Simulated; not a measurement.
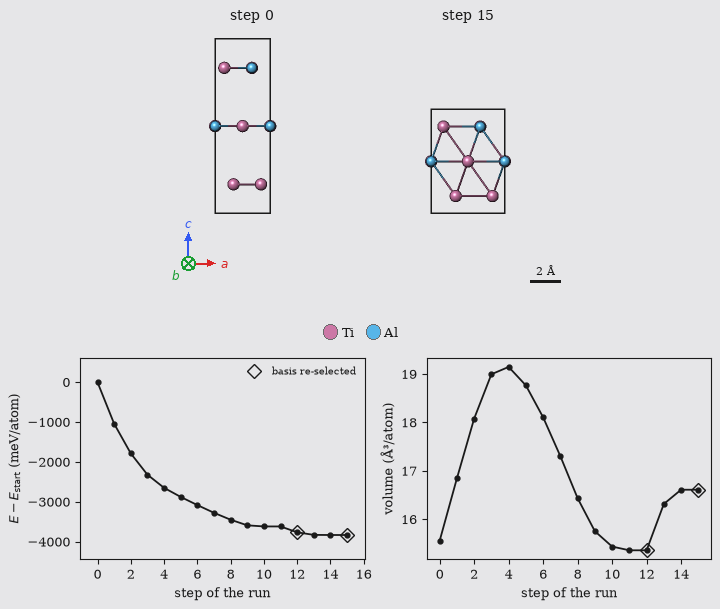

First and last geometry of a relaxation of crystalline Ti3Al (a generated structure, set up in R-3m) (coarse preliminary run), with the history of the run. A ball-and-stick model of the conventional cell (3 times the calculation's cell), seen along the b axis. Lengths and directions refer to the drawn axes.

Method: DFT PBE, scalar-relativistic, plane waves, PAW. Set-up: plane-wave cutoff 420 eV; k-point mesh 6 × 6 × 6; occupations gaussian; smearing width 0.1 eV; no spin polarisation; cell and atoms relaxed; force threshold 0.04 eV/Å; at most 70 steps.

Question: Did the run converge, and what did it change?

Answer: It converged. After 13 accepted moves (15 points after the start) the energy has fallen by 3831 meV per atom. All forces vanish by symmetry, so only the cell relaxes. The pressure goes from 77.90 to 0.06 GPa. The SCF was repeated twice at an unchanged geometry on a basis and grid sized afresh for the cell, which shifted the energy by 146 meV per atom at most. No atom moves by more than 0.005 Å relative to the cell. The drawn cell changes as follows: a = b 4.281 → 5.728 Å (+33.8 %), c 11.764 → 7.015 Å (−40.4 %); the volume changes by +6.8 %. Among the contacts that change: Ti–Ti 4.111 → 2.864 Å, Al–Ti 4.111 → 2.864 Å, Ti–Ti 2.140 → 2.864 Å, Al–Ti 2.140 → 2.864 Å. New near contacts form: Al–Ti (4.11 → 2.86 Å), Ti–Ti (4.11 → 2.86 Å). The space group (tolerance 0.01 Å) goes from R-3m (No. 166) to Pm-3m (No. 221).

```csv
step,"E − E(0), meV/atom","pressure, GPa","volume, Å³/atom",note
0,0.00,77.90,15.557,
1,-1041.36,51.67,16.846,
2,-1784.87,31.89,18.080,
3,-2317.90,16.40,18.997,
4,-2647.61,7.04,19.148,
5,-2875.35,2.14,18.766,
6,-3079.65,-0.41,18.107,
7,-3273.53,-1.30,17.303,
8,-3446.93,-0.31,16.436,
9,-3587.47,-0.53,15.754,
10,-3615.55,-0.69,15.437,
11,-3615.81,0.08,15.360,
12,-3762.26,10.68,15.360,"same geometry, new basis"
13,-3827.29,2.11,16.317,
14,-3830.03,-0.01,16.611,
15,-3830.52,0.06,16.611,"same geometry, new basis"
```

Cost: the PBE cell relaxation behind this (4 atoms in its input) needed 25 s of wall time on one thread of Intel Xeon Platinum 8559C (Emerald Rapids), with a peak memory of 0.42 GiB. The command was `dft run input.yaml --threads 1 --pin off --max-ram 2560MiB --backend cpu --events-out ev --progress --plain --runs-dir out`. The host was shared with other jobs. The program was a development build.
